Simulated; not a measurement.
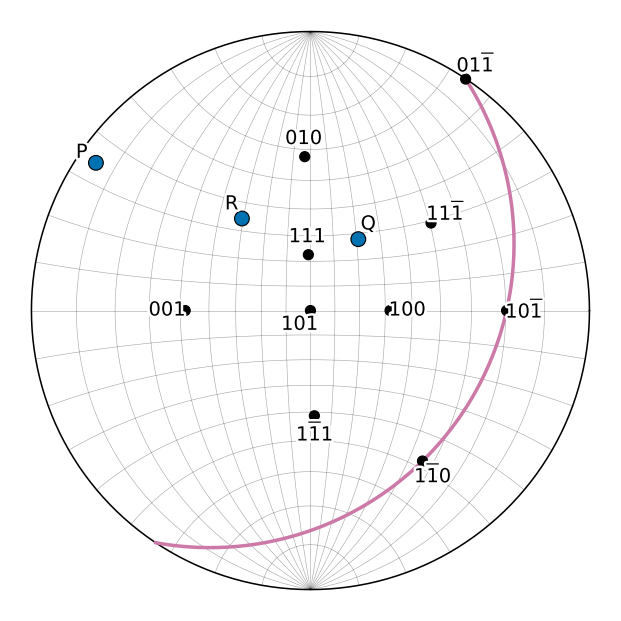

Crystal: K, the end point of a relaxation with DFT PBE, scalar-relativistic, plane waves, PAW; the starting structure was generated, so it need not be a known form of this composition. Stereographic projection of plane normals (upper hemisphere) centred on (1 0 1). Geometry calculated from the standardised cell; symmetry tolerance 0.002 Å.

a = 6.809 Å, b = 8.212 Å, c = 9.369 Å, α = 110.02°, β = 90.36°, γ = 114.06°.

> Index the poles marked P, Q, R.

P is (−1 1 1), 86.1° from the centre; Q is (1 1 0), 34.2° from the centre; R is (0 1 1), 44.7° from the centre.

> Which zone does the coloured great circle trace?

The zone [1 1 1]: its poles satisfy h + k + l = 0.

> What is the angle between the normals of (1 0 0) and (0 0 1), and what are their d_hkl = 1/|g|?

80.2°; d = 6.127 Å and 8.674 Å.

Cost: the PBE cell relaxation behind this (6 atoms in its input) took 2.8 min (wall time) on 4 threads (processor not recorded). The program was a development build.
